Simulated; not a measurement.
GdAg (slab)

Input file:

```
crystal:
  lattice:
    - [3.6859178987, 0.0, 0.0]
    - [0.0, 5.2126750822, 0.0]
    - [0.0, 0.0, 22.2126750822]
  atoms:
    - { symbol: Gd, position: [0.0, 0.5, 0.3826644008], spin: 7.68 }
    - { symbol: Ag, position: [0.5, 0.0, 0.3826644008] }
    - { symbol: Gd, position: [0.0, 0.0, 0.5], spin: 7.68 }
    - { symbol: Ag, position: [0.5, 0.5, 0.5] }
    - { symbol: Gd, position: [0.0, 0.5, 0.6173355992], spin: 7.68 }
    - { symbol: Ag, position: [0.5, 0.0, 0.6173355992] }
basis:
  ecutwfc: 420
kpoints:
  mp_grid: { grid: [8, 6, 1] }
hamiltonian:
  xc: pbe
scf:
  occupations: { method: gaussian, width: 0.1 }
  lower_state_search: "off"
output:
  forces: true
  eigenvalues: true
  populations: true
  write_density: true
  write_potential: true
  elf: true
  volumetric_format: npy
magnetization:
  spin_polarized: true
relax:
  adjacent_minimum: "off"
  f_tol: 0.03
  max_steps: 70
  constraints: [{ sites: [0, 1] }]
efield:
  axis: 3
  dipole_correction: true
  ramp_width: 0.04
```

Run with:

```sh
dft run input.yaml --threads 4 --pin off --max-ram 10240MiB --backend cpu --events-out ev --progress --plain --runs-dir out
```

The fields are those of the relaxed geometry.

Built by placing these elements on a known structure type; spin-polarised.

Method: DFT PBE, scalar-relativistic, plane waves, PAW.

Core electrons are frozen (PAW), and the valence fields are smoothed inside the atomic spheres.

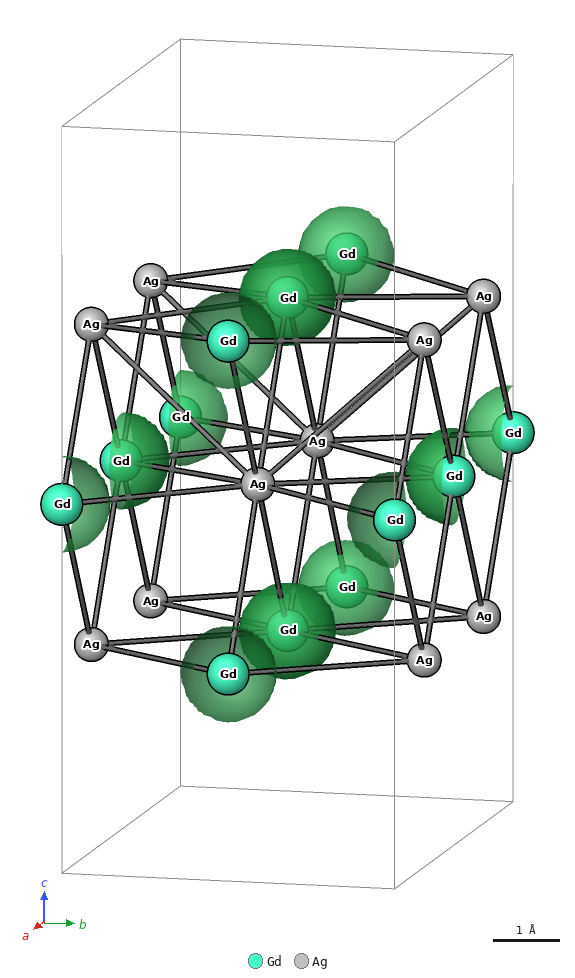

Figure 1. Isosurfaces of the spin density at +0.8 (green) and −0.8 e/Å³ (red), seen slightly off an axis. Sticks mark near contacts.

Which atoms carry the moments, and with what signs?

The spin density sits on Gd: +7.0 μB (×3) in one cell of 6 atoms: parallel moments (a ferromagnetic arrangement) in this solution. The cell of the calculation (6 atoms) carries 21.9 μB of net spin moment. Only one sign reaches the isovalue.

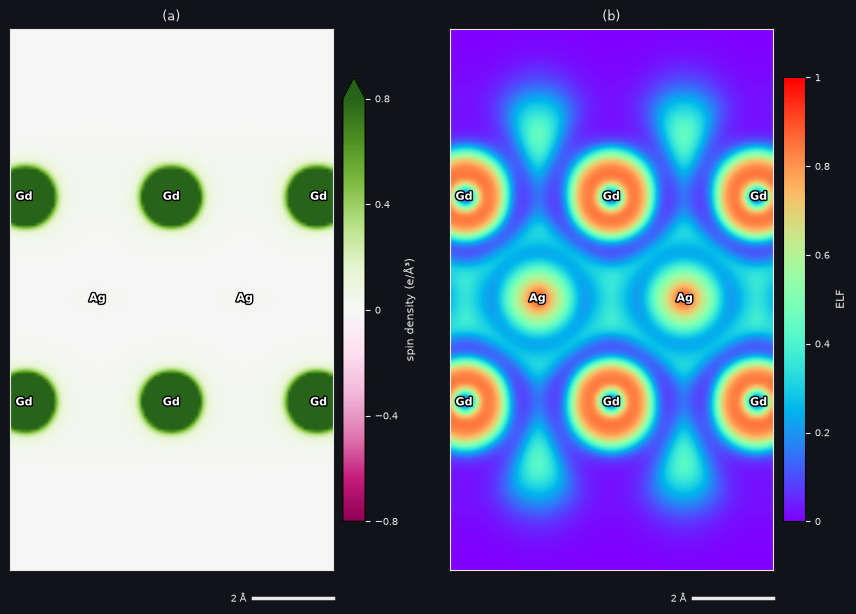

Figure 2. (a) spin density (up minus down); (b) ELF on the (010) plane of the calculation cell, a cut from vacuum to vacuum.

Read the bonding off the picture.

Atoms in the plane: Gd and Ag. Gd–Ag (3.18 Å): the ELF is about 0.20 at the midpoint (no localised pair shows between them). The features right at Gd and Ag lie inside the PAW spheres, where the map follows smoothed inner orbitals and isn't to be read closely.

Metal or insulator at this level of theory?

It has no gap at the Fermi level in this calculation.

The PBE relaxation behind this (6 atoms in its input) took 4.4 min of wall time on 4 threads of Arm Neoverse V1, with a peak memory of 1.6 GiB. The host was shared, so the time is rough. The program was a development build.
